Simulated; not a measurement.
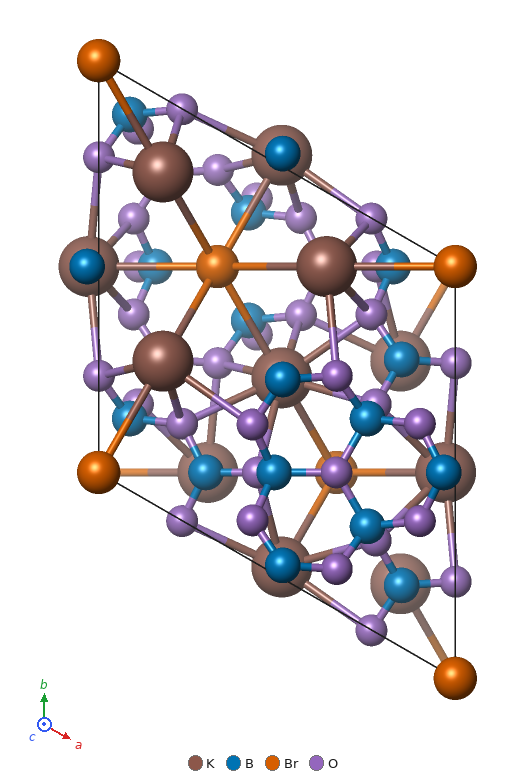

Drawn in the ball-and-stick manner and seen along the c axis. The outline marks the conventional unit cell.

Cell parameters: a = 10.115 Å, b = 10.115 Å, c = 8.859 Å, α = 90.00°, β = 90.00°, γ = 120.00°.

Sticks mark B–O up to 1.74 Å, Br–K up to 4.16 Å, K–O up to 3.50 Å (cut-off distances).

The composition is K3B6BrO10.

To which lattice type does it belong?

Rhombohedral (trigonal R) lattice; the crystal system is trigonal.

What does the coordination shell of Br look like?

Six K at about 3.3 Å.

What is the topology of the bonding, in broad terms?

The bonds build a three-dimensional framework.

The starting point was a structure as deposited in the Crystallography Open Database. Earlier steps of the study may have refined or changed the cell and positions. The program was used for an electronic-structure calculation on it.

Run time: the run behind this (20 atoms in its input) took 77 s of wall time on one thread of Arm Neoverse V2. The host was shared with other jobs. The program was a development build.
